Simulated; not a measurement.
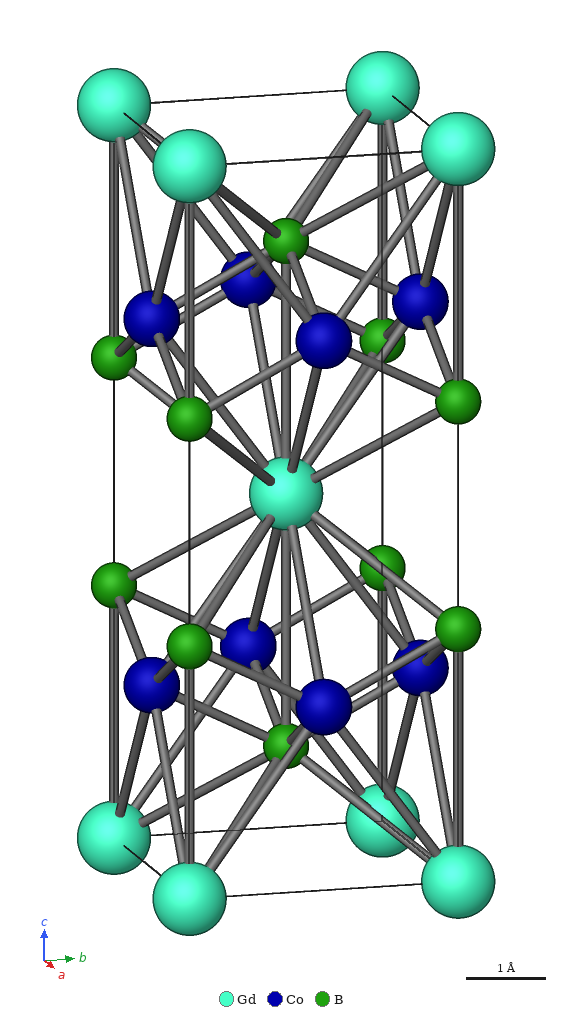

Structure drawing (ball-and-stick), viewed slightly off an axis. The frame is the conventional unit cell; atoms at its boundary are shown with their periodic copies.

GdCo₂B₂, ThCr₂Si₂ type, space group I4/mmm (No. 139), a = 3.555 Å, b = 3.555 Å, c = 9.586 Å, α = 90.00°, β = 90.00°, γ = 90.00°. The initial geometry was a structure type known for this compound. Earlier steps of the study may have refined or changed the cell and positions. A calculation with the program used it as input.

This one geometry was computed with an electronic-structure code (DFT, plane waves, PAW) at four levels of theory: PBE with spin-orbit coupling, PBEsol, r2SCAN and LDA.

Question: Which level gives the highest pressure at this volume, and what does that say about its equilibrium volume?

Answer: Highest: PBE with spin-orbit coupling (-0.1 GPa), which points to the largest equilibrium volume. Lowest, with the smallest volume: LDA (-11.2 GPa). Levels within 0.5 GPa of each other can't be told apart.

Question: How does the band gap change with the level of theory?

Answer: All levels give a metal.

Question: Collect the results in a table.

Answer:
| level | cutoff (eV) | k-mesh of the run's cell | gap (eV) | pressure (GPa) | absolute moment (μB/atom) |
| --- | --- | --- | --- | --- | --- |
| PBE with spin-orbit coupling | 420 | 12×12×12 | metal | -0.1 | 1.43 |
| PBEsol | 420 | 12×12×12 | metal | -6.1 | 1.43 |
| r2SCAN | 500 | 12×12×12 | metal | -3.0 | 1.49 |
| LDA | 420 | 12×12×12 | metal | -11.2 | 1.42 |

Gaps are taken on the k-mesh, the band path or extra points of each run.

Wall time of the runs with 5 atoms in the input: PBEsol single point, 16 s; LDA single point, 18 s; r2SCAN single point, 64 s; PBE single point with spin-orbit coupling, 4.5 min. They ran on 4 threads of Arm Neoverse V2. Launch command: `dft run input.yaml --threads 4 --pin off --max-ram 8192MiB --backend cpu --events-out ev --progress --plain --runs-dir out`. This isn't a like-for-like benchmark. The hosts were shared, and the program was a development build.
